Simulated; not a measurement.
System: Na, space group P6_3/mmc (No. 194).

Starting cell:
```
CELL_PARAMETERS angstrom
3.62496 0.00000 0.00000
-1.81248 3.13931 0.00000
0.00000 0.00000 11.76728
ATOMIC_POSITIONS crystal
Na 0.00000 0.00000 0.00000
Na 0.00000 0.00000 0.50000
Na 0.33333 0.66667 0.25000
Na 0.66667 0.33333 0.75000
```

How it was computed, with an electronic-structure code: plane-wave DFT, scalar-relativistic PAW made under PBE with cores redone for the functional, no dispersion; the given relaxed cell is scaled uniformly, energy at zero smearing counts from the unscaled cell, pressure at the given Fermi-Dirac smearing is positive in compression. Level: LDA, no spin polarisation.

```csv
setting,value
wave cutoff,420 eV
smearing width,0.1 eV
k mesh,11×11×3
```

V(given) is 33.48 Å³/atom.

Describe the result: the energy change per atom against V/V(given). The V/V(given) takes the values 0.88, 0.92, 0.96, 1.00, 1.04, 1.08, 1.12.

A third-order Birch–Murnaghan fit gives V0 = 33.41 Å³/atom, B0 = 9.08 GPa and B′ = 3.7. The energy change per atom is 16.08 meV at V/V(given) 0.88 and 11.79 meV at 1.12; the lowest computed point is at V/V(given) 1.00 (0.00 meV).

| V/V(given) | energy change per atom (meV) |
| --- | --- |
| 0.88 | 16.08 |
| 0.92 | 6.55 |
| 0.96 | 1.45 |
| 1.00 | 0.00 |
| 1.04 | 1.57 |
| 1.08 | 5.65 |
| 1.12 | 11.79 |

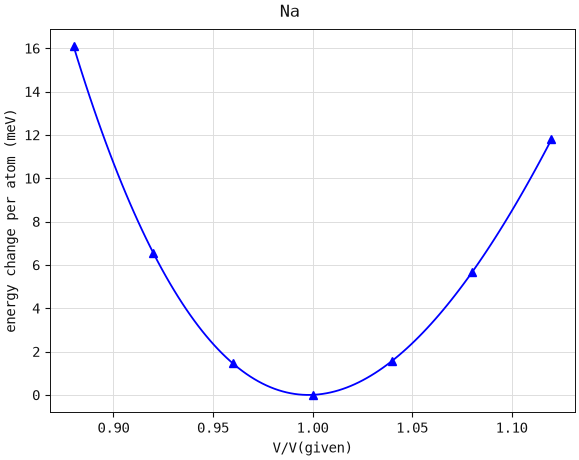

Timing: 7 timed runs behind this (inputs of 4 atoms) needed 1.3 to 2.9 s of wall time each (median 1.8 s), on 2 threads of Arm Neoverse V2. The hosts were shared with other jobs. The program was a development build.
